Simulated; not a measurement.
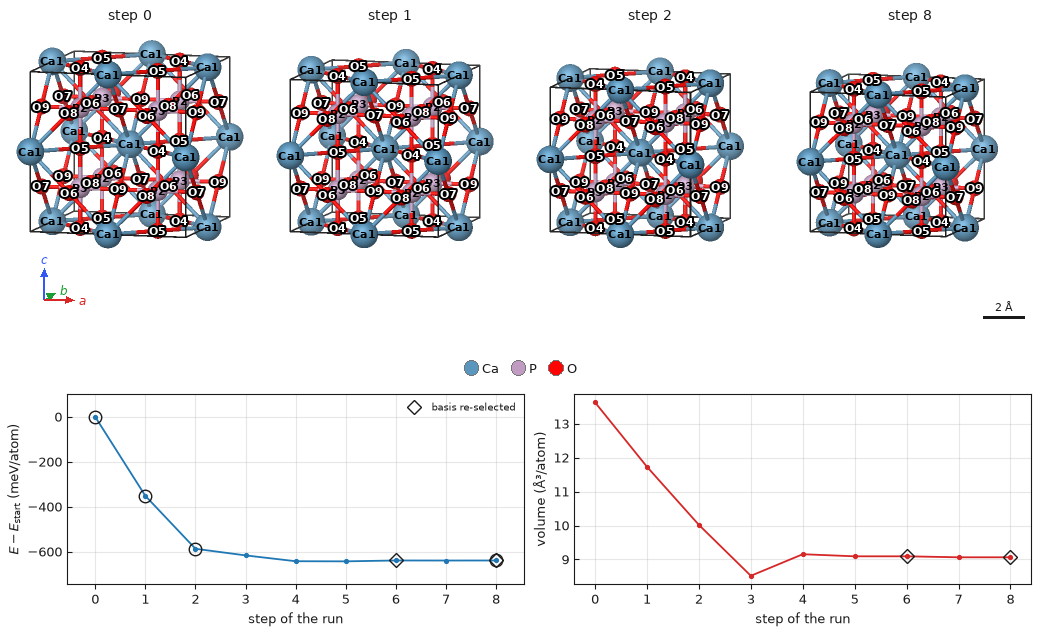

Frames of a relaxation of crystalline CaP$_{2}$O$_{6}$ (a generated structure, set up in Fm-3m) (coarse preliminary run), marked on the history of the run. A ball-and-stick model of the conventional cell (4 times the calculation's cell), seen slightly off an axis. Lengths and directions refer to the drawn axes.

Computed with DFT PBE, scalar-relativistic, plane waves, PAW. (plane-wave cutoff 420 eV; k-point mesh 4 × 4 × 4; occupations gaussian; smearing width 0.1 eV; no spin polarisation; cell and atoms relaxed; force threshold 0.04 eV/Å; at most 70 steps)

What happens along the run?

After 6 accepted moves (8 points after the start) the energy has fallen by 639 meV per atom. All forces vanish by symmetry, so only the cell relaxes. Pressure: −29.69 GPa at the start and 0.03 GPa at the end. At 2 points the geometry stayed and the basis and grid were re-selected for the new cell (energy shift of 3.9 meV per atom at most each time). The atoms keep their places relative to the cell (all moves are under 0.005 Å). The drawn cell changes as follows: a = b = c 7.887 → 6.885 Å (−12.7 %); the volume changes by −33.5 %. Among the contacts that change: Ca1–O4 2.789 → 2.434 Å, P2–O4 1.972 → 1.721 Å. The space group stays Fm-3m (No. 225). Energy changes below include the shifts from bases selected anew. From step 0 to 1: volume −13.9 %, energy −351 meV per atom. From step 1 to 2: volume −14.6 %, energy −236 meV per atom. From step 2 to 8: volume −9.5 %, energy −52.1 meV per atom.

The PBE cell relaxation behind this (9 atoms in its input) took 24 s of wall time on one thread of Arm Neoverse V1, with a peak memory of 0.38 GiB. Command: `dft run input.yaml --threads 1 --pin off --max-ram 2048MiB --backend cpu --events-out ev --progress --plain --runs-dir out`. The host was shared with other jobs. The program was a development build.
